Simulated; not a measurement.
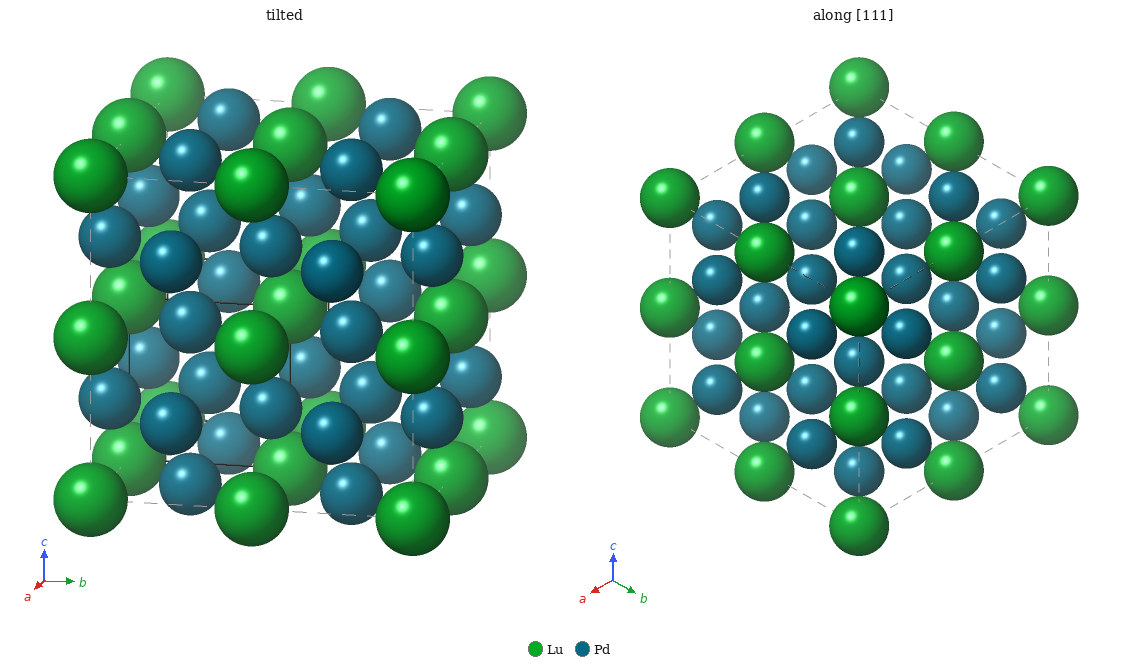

An orthographic spheres-only view of the structure, slightly off an axis and along [111]. The unit cell (solid box) is repeated to 2×2×2 cells. Cell: a = 4.088 Å, b = 4.047 Å, c = 4.088 Å, α = 90.00°, β = 90.00°, γ = 90.00°.

- Its composition is LuPd3.
- Strictly the space group is P4/mmm (No. 123, within 0.01 Å). It is a distorted form of a primitive cubic structure, space group Pm-3m (No. 221) within 0.25 Å: Cu₃Au (L1₂) type.
- Cell content 1 Lu, 3 Pd; Z = 1.
- The coordination shell of Lu holds twelve Pd in a cuboctahedral arrangement at about 2.9 Å. About every Pd there are eight Pd and four Lu in a cuboctahedral arrangement (about 2.9 Å to Pd, 2.9 Å to Lu).

Source of the structure: a structure type known for this compound. The cell was then strained or its atoms displaced on purpose. It was run through an electronic-structure code as a DFT input.

Time and hardware: a run of the PBE single point behind this (4 atoms in its input) needed 9.1 s on 2 threads of Arm Neoverse V2, with a peak memory of 0.46 GiB. The host was shared, so the time is rough. The program was a development build.
